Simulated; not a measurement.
# Density-of-states calculation of ScCu (part 2 of 2)

Continued. System: ScCu (P1, 12 atoms in the cell). Method: DFT PBE, scalar-relativistic, plane waves, PAW, no spin polarisation; cutoff 420 eV, 6×6×6 k-mesh, Gaussian smearing of 0.1 eV. The structure was built on a prototype by a generator; it need not be a known phase. It belongs to a series of runs on one base structure; here: elements placed on the hcp lattice with unlike neighbours, relaxed in part.

Geometry of the input (Å; fractional positions):
```
4.2193  2.9985  -0.0020
-0.0154  6.0050  4.2739
4.2395  -3.0173  4.2809
Sc 0.1035  0.3227  0.9461
Sc 0.0510  0.9924  0.2321
Sc 0.5258  0.5173  0.7571
Sc 0.6216  0.8044  0.4275
Sc 0.9125  0.9993  0.7517
Sc 0.4010  0.4841  0.2675
Cu 0.0149  0.6015  0.6510
Cu 0.5162  0.1002  0.1497
Cu 0.9772  0.3549  0.3960
Cu 0.9341  0.7241  0.0265
Cu 0.4779  0.8878  0.8630
Cu 0.4538  0.2110  0.5397
```

Output, continued
```
  k-point 2: bands = ["-101.2248", "-101.2244", "-101.1752", "-101.1703", "-101.0742", "-101.0415", "-58.6246", "-58.6229", "-58.5840", "-58.5781", "-58.5620", "-58.5600", "-58.5498", "-58.5492", "-58.5358", "-58.5307", "-58.4813", "-58.4652", "-58.4576", "-58.4464", "-58.4268", "-58.4141", "-58.3876", "-58.3508", "-37.9079", "-37.8403", "-37.7258", "-37.7205", "-37.6951", "-37.6896", "-16.5883", "-16.5421", "-16.5291", "-16.5171", "-16.4917", "-16.4628", "-16.4331", "-16.4176", "-16.4049", "-16.3865", "-16.3412", "-16.3300", "-16.3147", "-16.3092", "-16.3005", "-16.2971", "-16.2599", "-16.2303", "5.1699", "6.2431", "7.6498", "7.7620", "7.7975", "7.8837", "7.9598", "8.0094", "8.0977", "8.1171", "8.2181", "8.2965", "8.3292", "8.3528", "8.4850", "8.5039", "8.5423", "8.5954", "8.6630", "8.6940", "8.7241", "8.7679", "8.8041", "8.8806", "8.9176", "8.9596", "9.0084", "9.0344", "9.1247", "9.1437", "9.2150", "9.2851", "9.4909", "9.7354", "9.8613", "10.3386", "10.5454", "10.7465", "11.3337", "11.4223", "11.6198", "11.8554", "11.9423", "12.1205", "12.4309", "12.4938", "12.5353", "12.6153", "12.7890", "12.8647"]
  k-point 111: bands = ["-101.2248", "-101.2244", "-101.1752", "-101.1703", "-101.0742", "-101.0415", "-58.6245", "-58.6230", "-58.5840", "-58.5781", "-58.5620", "-58.5602", "-58.5496", "-58.5491", "-58.5360", "-58.5306", "-58.4814", "-58.4652", "-58.4577", "-58.4464", "-58.4268", "-58.4138", "-58.3879", "-58.3508", "-37.9076", "-37.8395", "-37.7180", "-37.7176", "-37.6986", "-37.6977", "-16.5877", "-16.5501", "-16.5282", "-16.5156", "-16.5100", "-16.4688", "-16.4335", "-16.4209", "-16.3870", "-16.3779", "-16.3310", "-16.3261", "-16.3211", "-16.3201", "-16.3147", "-16.3084", "-16.2312", "-16.2308", "6.2927", "6.3944", "7.4419", "7.4879", "7.8617", "7.8744", "7.9720", "8.0096", "8.1057", "8.1377", "8.1887", "8.2119", "8.2753", "8.3315", "8.4511", "8.4748", "8.5789", "8.6069", "8.6208", "8.6678", "8.6992", "8.7481", "8.8504", "8.8778", "8.9055", "8.9587", "8.9987", "9.0461", "9.0952", "9.1661", "9.2081", "9.2505", "9.2770", "9.3091", "9.8398", "9.9156", "10.2462", "10.4031", "11.2671", "11.3796", "11.6319", "11.7131", "12.0511", "12.1704", "12.3638", "12.4761", "12.5656", "12.5917", "13.0432", "13.0825"]
--- Löwdin populations: 12 sites ---
  site symbol       q [e]
     0     Sc     10.9135
     1     Sc     10.9176
     2     Sc     10.9171
     3     Sc     10.9131
     4     Sc     10.8092
     5     Sc     10.8386
     6     Cu     18.7804
     7     Cu     18.7805
     8     Cu     18.7907
     9     Cu     18.7802
    10     Cu     18.7875
    11     Cu     18.7928
  spilling = 0.010994 (of n_electrons = 180.000000)
```

File populations.tsv
```
# site	symbol	l	j	q
# orbitals = lowdin
# n_electrons = 180.000000
# spilling = 0.010994
0	Sc	0_3S	-	1.970875
0	Sc	0_4S	-	0.951929
0	Sc	1_3P	-	5.992366
0	Sc	2_3D	-	1.998327
1	Sc	0_3S	-	1.970760
1	Sc	0_4S	-	0.950871
1	Sc	1_3P	-	5.992428
1	Sc	2_3D	-	2.003532
2	Sc	0_3S	-	1.970775
2	Sc	0_4S	-	0.950847
2	Sc	1_3P	-	5.992444
2	Sc	2_3D	-	2.003029
3	Sc	0_3S	-	1.970875
3	Sc	0_4S	-	0.951942
3	Sc	1_3P	-	5.992367
3	Sc	2_3D	-	1.997877
4	Sc	0_3S	-	1.975071
4	Sc	0_4S	-	0.913175
4	Sc	1_3P	-	5.994828
4	Sc	2_3D	-	1.926127
5	Sc	0_3S	-	1.973998
5	Sc	0_4S	-	0.918063
5	Sc	1_3P	-	5.994209
5	Sc	2_3D	-	1.952376
6	Cu	0_3S	-	1.992946
6	Cu	0_4S	-	1.106094
6	Cu	1_3P	-	5.996958
6	Cu	2_3D	-	9.684388
7	Cu	0_3S	-	1.992948
7	Cu	0_4S	-	1.106143
7	Cu	1_3P	-	5.996956
7	Cu	2_3D	-	9.684415
8	Cu	0_3S	-	1.994057
8	Cu	0_4S	-	1.101998
8	Cu	1_3P	-	5.997347
8	Cu	2_3D	-	9.697313
9	Cu	0_3S	-	1.993383
9	Cu	0_4S	-	1.104584
9	Cu	1_3P	-	5.997084
9	Cu	2_3D	-	9.685161
10	Cu	0_3S	-	1.993444
10	Cu	0_4S	-	1.110067
10	Cu	1_3P	-	5.997046
10	Cu	2_3D	-	9.686924
11	Cu	0_3S	-	1.993995
11	Cu	0_4S	-	1.106342
11	Cu	1_3P	-	5.997250
11	Cu	2_3D	-	9.695182
```

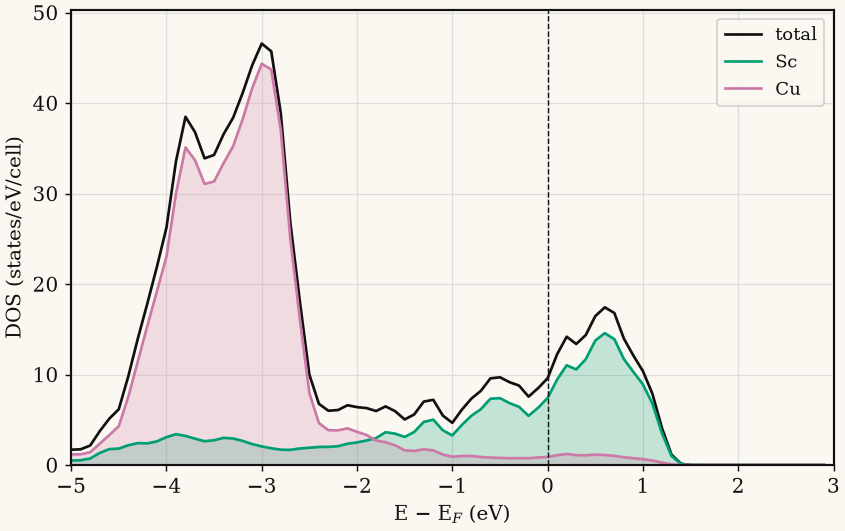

Density of states (projected on Löwdin-orthogonalised atomic shells), with energies from the Fermi level. There are states at the Fermi level: a metal at this level of theory.

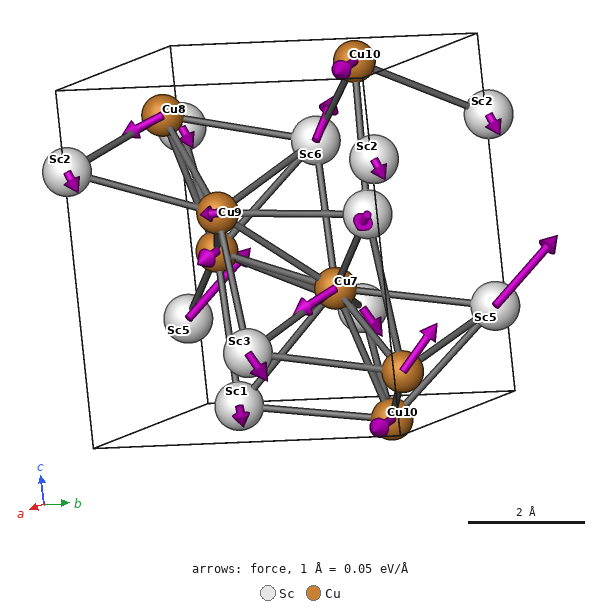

Forces on the atoms as pink arrows (ball-and-stick view of the reduced cell, seen slightly off an axis; atoms are numbered from 1 in the order of the input). The largest act on Sc5 (0.09 eV/Å); Cu10, Cu11 (0.05 eV/Å); Sc6 (0.05 eV/Å); Cu7 (0.05 eV/Å), among others. The geometry is not a stationary point of this energy.

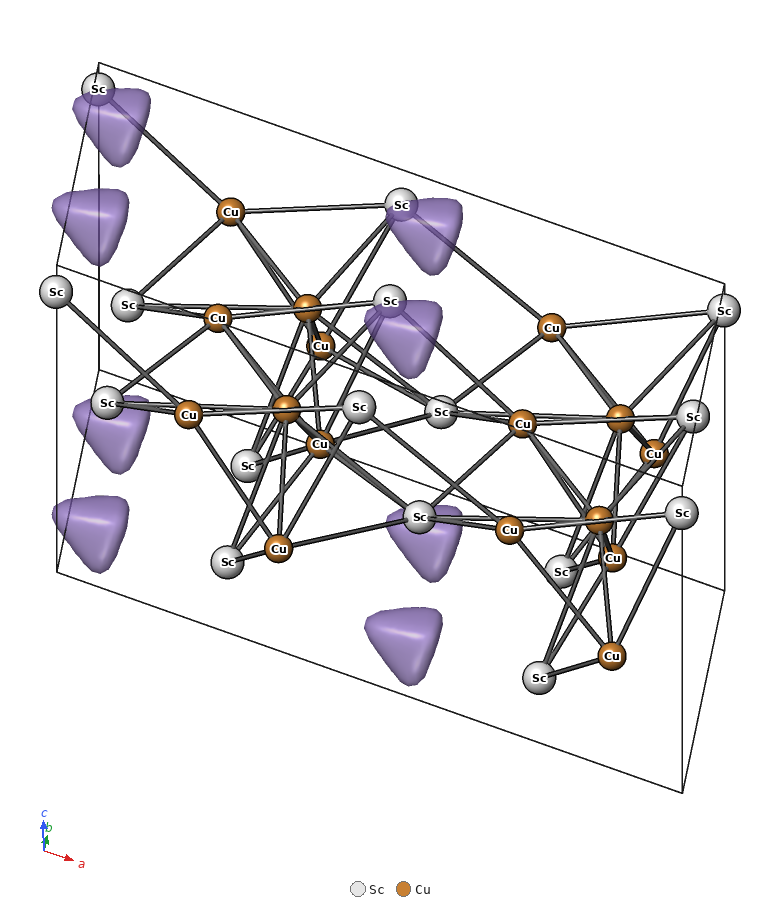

Isosurface of the electron localisation function at 0.65 (purple), seen at an oblique angle. Only the valence region is drawn (cores and ρ < 0.01 e/Å³ removed). Sticks mark near contacts. The outline is the cell set on symmetry axes. Values along the shortest contacts: Cu–Cu (2.55 Å): the ELF is about 0.30 at the midpoint; no shared electron pair. Sc–Cu (2.67 Å): the ELF is about 0.20 at the midpoint; no shared electron pair. The fields are those of the smooth PAW valence density.

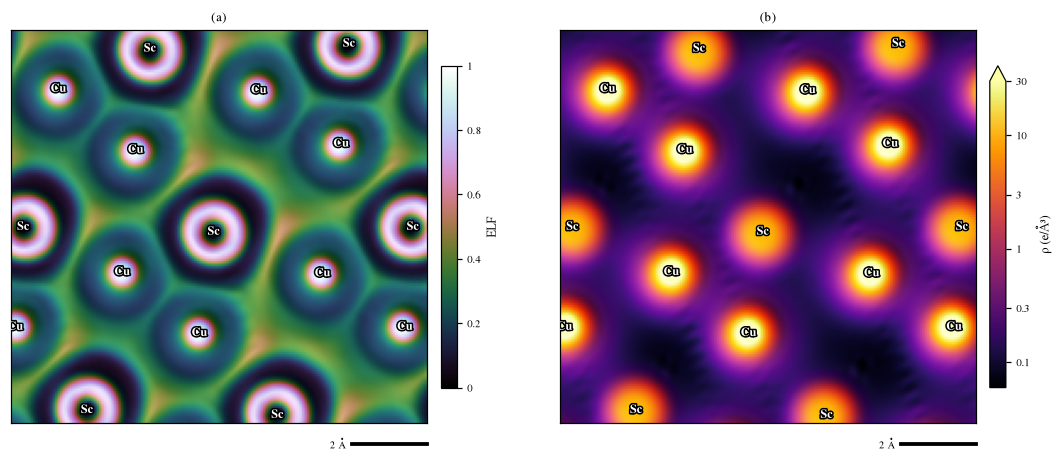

(a) ELF; (b) valence electron density on the (010) plane of the conventional cell. The section cuts through Sc and Cu sites. Sc–Cu (2.68 Å): the density is about 0.21 e/Å³ at the midpoint; the ELF is about 0.15 at the midpoint; no localised pair between them. Cu–Cu (2.62 Å): ρ is about 0.25 e/Å³ halfway; the ELF is about 0.25 at the midpoint; no localised pair between them. Cu–Cu (2.63 Å): ρ at the midpoint is about 0.24 e/Å³; the ELF is about 0.25 at the midpoint; no shared electron pair. Sc–Cu (2.73 Å): the density is about 0.2 e/Å³ at the midpoint; the ELF is about 0.20 at the midpoint (no shared electron pair). Away from the nuclei the density in this plane falls to 0.06 e/Å³ at its lowest. The strong features right at Sc and Cu lie inside the PAW spheres (semicore, d or f shells) and say nothing about bonding.

Cost: the PBE single point behind this (12 atoms in its input) took 2 min of wall time on 4 threads of Intel Xeon Platinum 8259CL (Skylake/Cascade Lake), with a peak memory of 1.9 GiB. Launch command: `dft run input.yaml --threads 4 --pin off --max-ram 9216MiB --backend cpu --events-out ev --progress --plain --runs-dir out`. The host was shared with other jobs. The program was a development build.
